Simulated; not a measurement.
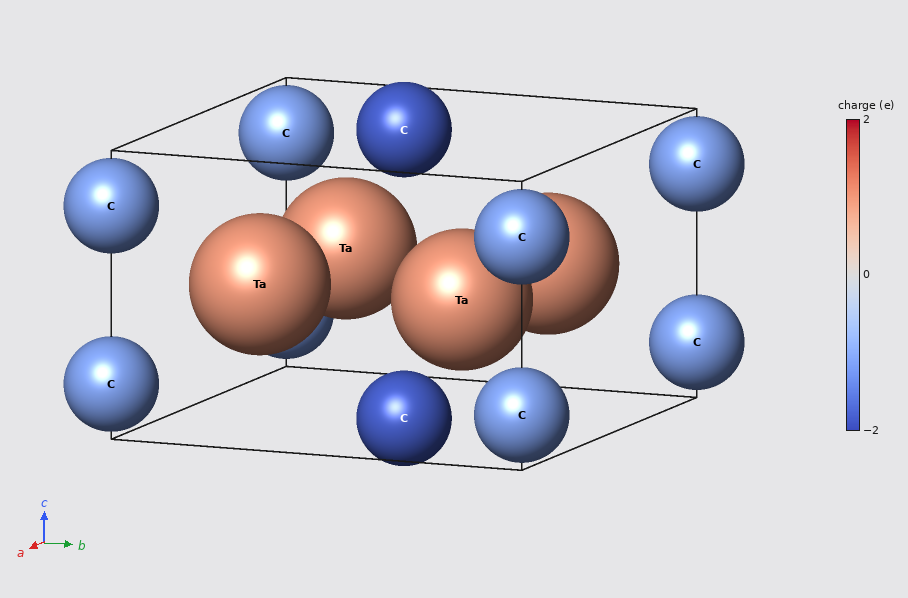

Drawn in the spheres-only manner and seen slightly off an axis. Atoms at the boundary of the simulation cell (the box) are drawn once for each face, edge or corner they touch. The atoms of this Ta4C3 cell are coloured by their Bader charge.

The calculation used DFT PBE, scalar-relativistic, plane waves, PAW, with E_cut = 420 eV, an 8×8×10 k-point mesh, Gaussian smearing of 0.1 eV, no spin polarisation.

### What charges do the elements carry?

Most positive: Ta; most negative: C. Charges: about Ta +1.0 e; C -1.8 to -1.0 e.

The cell started as a random cell made by a generator, so it need not be a real form of the compound. Earlier steps of the study, as a rule a relaxation of our own, may have changed the cell and positions, so they can lie some per cent off the listed ones. It went into a calculation with the program.

Time and hardware: the PBE single point behind this (7 atoms in its input) took 2.3 min of wall time on one thread of Arm Neoverse V2, with a peak memory of 0.69 GiB. The host was shared, so the time is rough. The program was a development build.
